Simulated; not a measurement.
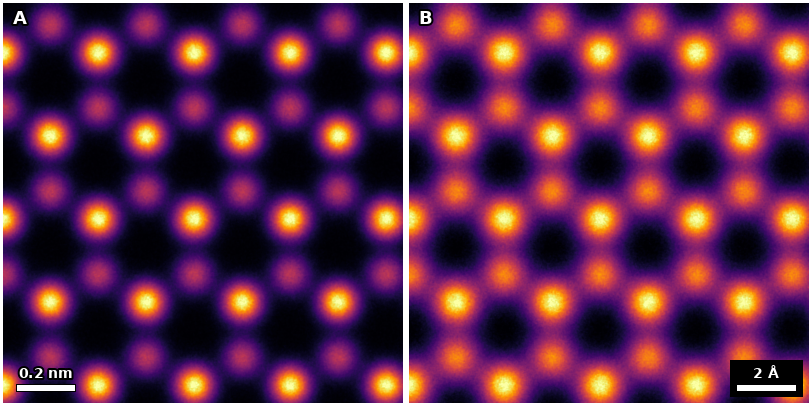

Two simulated images of the same area of InGaN2 (P3m1, No. 156) along [001], with a probe of 1.06 Å. One is incoherent Z contrast (Z^1.7 per atom), the other the projected potential of neutral atoms blurred by the probe (iDPC-like, thin sample). Brightness is counted from the darkest point of the image. Shot noise was added. Atomic positions: the input geometry of a calculation; the starting structure was generated, so it need not be a known form of this composition.

**Which panel is which, and how can one tell?**

A is the Z-contrast image and B the potential image. The columns of 1 Ga + 1 N per repeat reach about 48 % of the brightest peak (1 In + 1 N) in A but about 72 % in B, mainly since the potential grows much more slowly with atomic number.

The HSE06 single point behind this (4 atoms in its input) needed 14 s on 4 threads of Arm Neoverse V2, with a peak memory of 1.1 GiB. The host was shared with other jobs. The program was a development build.
